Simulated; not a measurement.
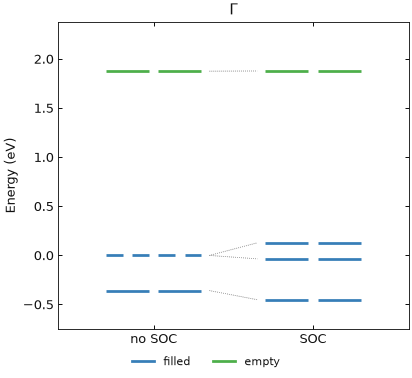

Levels at Γ, each bar one state with spin counted. Zero is the valence top without spin-orbit coupling, and the two sets are aligned on the mean of the six top valence states at Γ.

System: ZnSe (zincblende type before straining), space group R3m, 2 atoms in the primitive cell, relaxed with r2SCAN, then under −3 % epitaxial 111 strain; a = 3.885 Å, c = 10.004 Å (hexagonal axes). Run without spin-orbit coupling: r2SCAN, built-in PAW set, 8×8×8 k mesh, 500 eV cutoff, fixed occupations. Run with it: r2SCAN, built-in PAW set, 8×8×8 k mesh, 500 eV cutoff, Fermi-Dirac smearing of 0.02 eV. Neither carries moments.

**How does spin-orbit coupling change the valence top at Γ?**

Without it a twofold level lies 0.358 eV above a single one. The coupling mixes them into three pairs, the lower two 0.163 and 0.579 eV under the top one.

**What happens to the direct gaps?**

The vertical gap goes from 1.88 to 1.75 eV at Γ.

**And the smallest gap over all k points computed?**

It narrows from 1.88 eV (valence top at Γ, conduction bottom at Γ) to 1.75 eV.

The PAW data sets were made with another functional. LDA, GGA and most meta-GGA functionals understate gaps.

Cost: of two timed runs behind this (inputs of 2 atoms), the shorter took 5.1 s of wall time and the longer 5.2 s, on 2 threads of AMD EPYC 7R13 (Zen 3), plus one NVIDIA H100 GPU for one of the runs. Among them: r2SCAN single point, 5.2 s on 2 threads. The hosts were shared, and the program was a development build.
